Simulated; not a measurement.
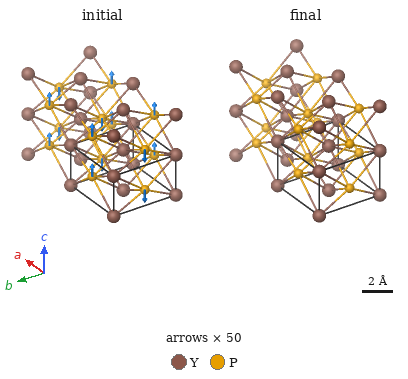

The structure of crystalline YP (a generated structure, set up in P4/nmm) (coarse preliminary run) before (left) and after (right) a relaxation, at one scale. The blue arrows give the displacements (the part carried along by the change of the cell is left out), 50 times their true length.

The picture is a ball-and-stick view of the cell of the calculation, repeated 2 × 1 × 2 with one cell outlined, seen from a free direction.

All numbers below come from DFT PBE, scalar-relativistic, plane waves, PAW. Set-up: plane-wave cutoff 420 eV; k-point mesh 4 × 4 × 6; occupations gaussian; smearing width 0.1 eV; no spin polarisation; cell and atoms relaxed; force threshold 0.04 eV/Å; at most 70 steps.

> Summarise the run.

Over 4 accepted moves (5 points after the start) the energy falls by 0.143 eV per cell of the calculation. The largest force component goes from 0.098 to 0.0062 eV/Å. The pressure goes from 0.79 to −0.19 GPa. The SCF was repeated once at an unchanged geometry on a basis and grid sized afresh for the cell, which shifted the energy by 1.7 meV per cell of the calculation at most. The largest moves relative to the cell, 0.021 Å, are those of P atoms. Y stays in place. The drawn cell changes as follows: a = b 5.142 → 5.007 Å (−2.6 %), c 3.158 → 3.479 Å (+10.2 %); the volume changes by +4.4 %. Some distances before and after: Y–Y 3.158 → 3.479 Å, Y–Y 3.636 → 3.540 Å, P–Y 3.204 → 3.285 Å, P–Y 2.857 → 2.845 Å. The space group stays P4/nmm (No. 129). Cost: 17 s on 1 thread of Arm Neoverse V2, on a shared host, peak memory 0.42 GiB.
